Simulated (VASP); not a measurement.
## Electronic structure of LuSb in real space

```
Lu Sb
1.0
     6.39855    0.00000    0.00000
     0.00000    0.00000   -6.39855
     0.00000    6.39855    0.00000
Lu Sb
4 4
Direct
  0.50000 0.50000 0.00000
  0.00000 0.50000 0.50000
  0.00000 0.00000 0.00000
  0.50000 0.00000 0.50000
  0.25000 0.75000 0.25000
  0.75000 0.75000 0.75000
  0.75000 0.25000 0.25000
  0.25000 0.25000 0.75000
```

Space group F-43m; a generated structure, not necessarily the stable one; changed on purpose from its base cell (hydrostatic strain -6.0%); computed pressure about 12 GPa in this cell.

Computed with Kohn-Sham DFT of a periodic cell, r2SCAN, VASP PAW PBE potentials, recommended (VASP).

Core electrons are frozen (PAW), and the valence fields are smoothed inside the atomic spheres.

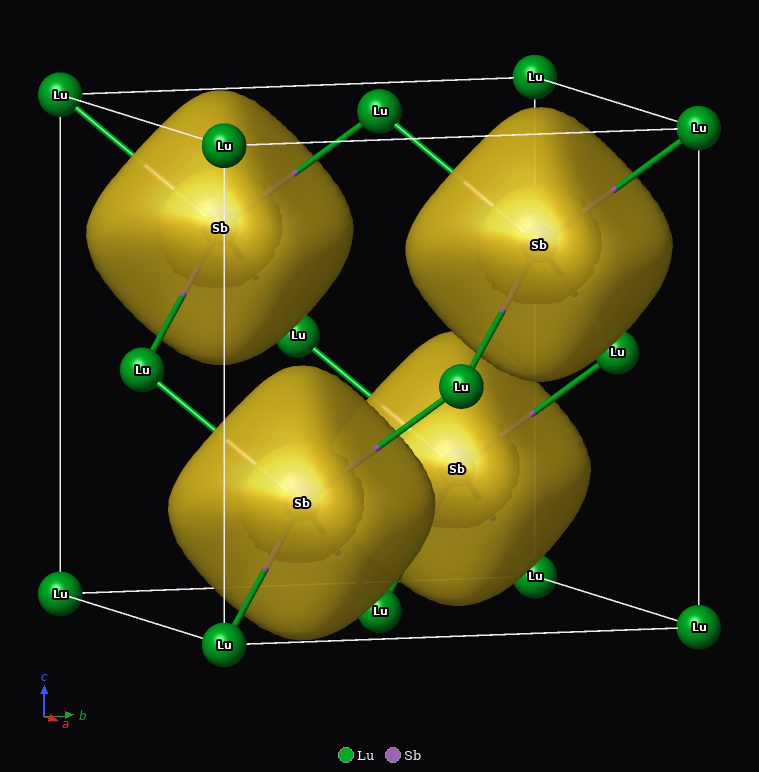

Figure 1. Isosurface of the ELF at 0.7 (yellow), seen slightly off an axis. Core shells and regions of very low density are left out. Sticks mark near contacts.

What do the ELF domains correspond to?

Answer. At this value the surface marks out four regions wrapped around Sb (the valence shell of each), counted in one cell of 8 atoms. Regions shared between cells count once. Along the contacts the grid gives the following. Lu–Sb (2.77 Å): the ELF is about 0.55 at the midpoint.

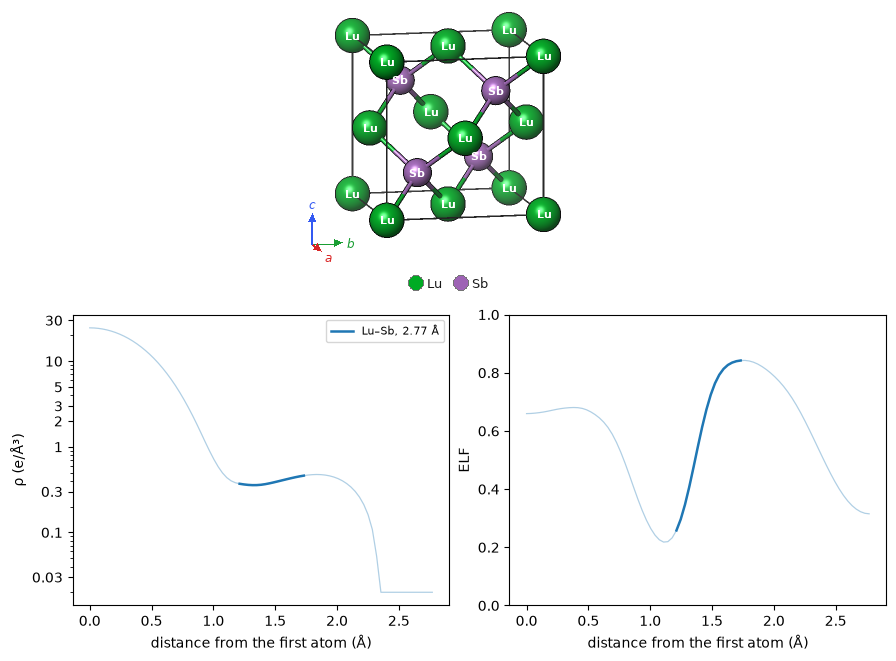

Figure 2. Valence electron density and ELF along straight lines between neighbouring atoms. Thin, pale parts lie inside the atomic spheres. The structure is drawn too.

What can be read from the curves?

Answer. Lu–Sb (2.77 Å): ρ is about 0.36 e/Å³ halfway; the ELF is about 0.55 at the midpoint.

Does the calculation make it a metal, or give it a gap?

Answer. It is gapped, with a Kohn–Sham gap of 1.5 eV at the computed k-points, an upper bound to the gap of this method.

Run time: the r2SCAN single point behind this (2 atoms in its input) took 1.8 min (wall time) on one MPI rank of Intel Xeon Platinum 8488C (Sapphire Rapids). Command: `mpirun -np 1 vasp_std > vasp.out`. The host was shared with other jobs.
